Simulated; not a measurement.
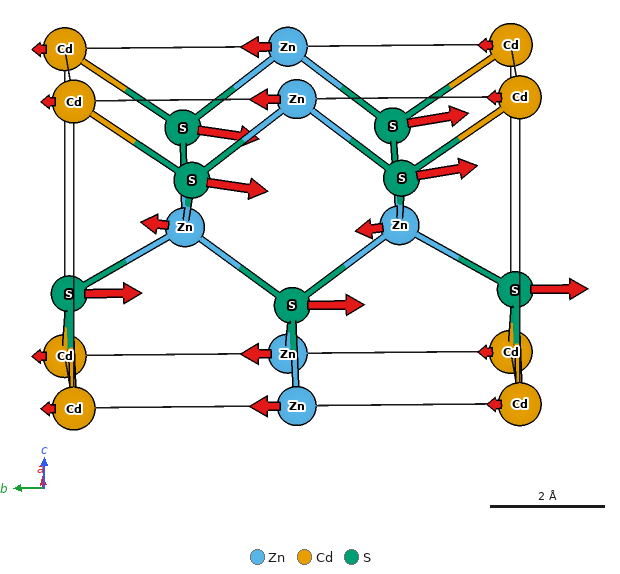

One vibrational mode of solid Zn₃CdS₄ (a generated structure) at the zone centre. The red arrows are the displacements of the atoms (eigenvector over the root of the mass), of arbitrary overall length and sign. A ball-and-stick model of the cell of the calculation, seen from a free direction.

All numbers below come from DFT PBE, scalar-relativistic, plane waves, PAW. Set-up: plane-wave cutoff 420 eV; k-point mesh 8 × 4 × 6; occupations fixed; no spin polarisation.

Frequencies are those without the non-analytic (LO–TO) term.

What mode is this, and where does it lie in the spectrum?

Answer. This is the B₂ mode at 248 cm⁻¹, optical level 11 of 21, counted from below, infrared- and Raman-active by symmetry. It stretches the shortest S–Zn bonds (2.36 Å); the kinetic energy is shared as S 69 %, Zn 27 %, Cd 4 %. Its infrared intensity is 18 (D/Å)²/amu.

The PBE phonon run behind this took 7.8 min of wall time on 4 threads of Intel Xeon 6975P-C (Granite Rapids), with a peak memory of 3.8 GiB. The host was shared with other jobs. The program was a development build.
